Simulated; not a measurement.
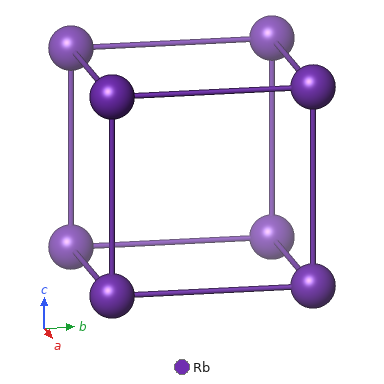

System: Rb, space group Pm-3m (No. 221). The picture shows the conventional cell.

The given structure:
```cif
data_structure
_symmetry_space_group_name_H-M 'P 1'
_symmetry_Int_Tables_number 1
_cell_length_a 4.6247
_cell_length_b 4.6247
_cell_length_c 4.6247
_cell_angle_alpha 90.000
_cell_angle_beta 90.000
_cell_angle_gamma 90.000
_cell_volume 98.91
loop_
_atom_site_label
_atom_site_type_symbol
_atom_site_fract_x
_atom_site_fract_y
_atom_site_fract_z
_atom_site_occupancy
Rb1 Rb 0.00000 0.00000 0.00000 1
```

Calculation: periodic Kohn-Sham DFT of a crystal at fixed atoms, scaled to the stated factor times the given cell; pressure positive in compression, energy less spherical unpolarised free atoms. Level: PBE.

| setting | value |
| --- | --- |
| method | all-electron LAPW |
| relativity | scalar |
| k mesh | 10×10×10 |
| occupations | Fermi–Dirac |
| smearing width | 0.08 eV |
| basis error target | 0.5 (meV/atom) |
| nucleus | Gaussian |

V(given) is 98.91 Å³/atom.

Describe the result: the energy less free atoms and pressure against V/V(given). The V/V(given) takes the values 0.96, 0.98, 1.00, 1.02, 1.04.

A third-order Birch–Murnaghan fit gives V0 = 99.07 Å³/atom, B0 = 2.12 GPa and B′ = 3.8. The energy less free atoms is −0.8270 eV/atom at V/V(given) 0.96 and −0.8273 eV/atom at 1.04; the lowest computed point is at V/V(given) 1.00 (−0.8282 eV/atom). The pressure falls from 0.097 GPa at V/V(given) 0.96 to −0.075 GPa at 1.04, and changes sign near 1.00.

```json
{"V/V(given)": "0.96", "energy less free atoms (eV/atom)": "-0.8270", "pressure (GPa)": "0.097"}
{"V/V(given)": "0.98", "energy less free atoms (eV/atom)": "-0.8279", "pressure (GPa)": "0.047"}
{"V/V(given)": "1.00", "energy less free atoms (eV/atom)": "-0.8282", "pressure (GPa)": "0.002"}
{"V/V(given)": "1.02", "energy less free atoms (eV/atom)": "-0.8280", "pressure (GPa)": "-0.038"}
{"V/V(given)": "1.04", "energy less free atoms (eV/atom)": "-0.8273", "pressure (GPa)": "-0.075"}
```

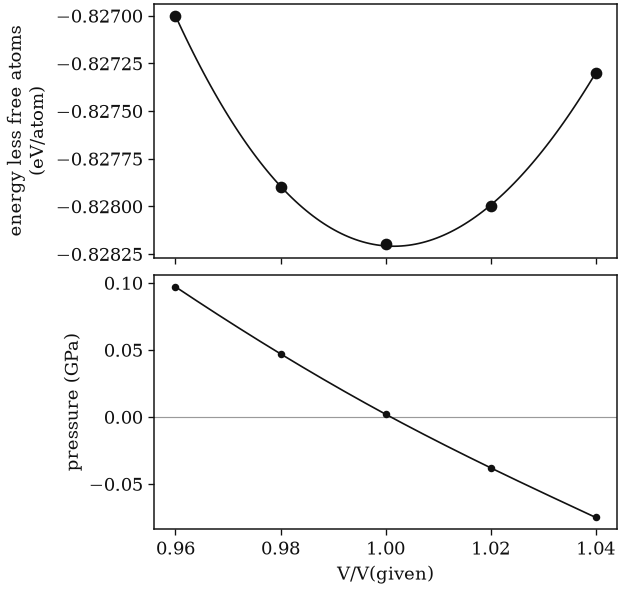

Run times: 5 timed runs behind this took 4.8 to 10 s of wall time each (median 4.8 s), on one thread of Arm Neoverse N1. Launch command: `dft run input.yaml --threads 1 --pin off --max-ram 2048MiB --backend cpu --events-out ev --progress --plain --runs-dir out`. The hosts were shared, so the times are rough. The program was a development build.
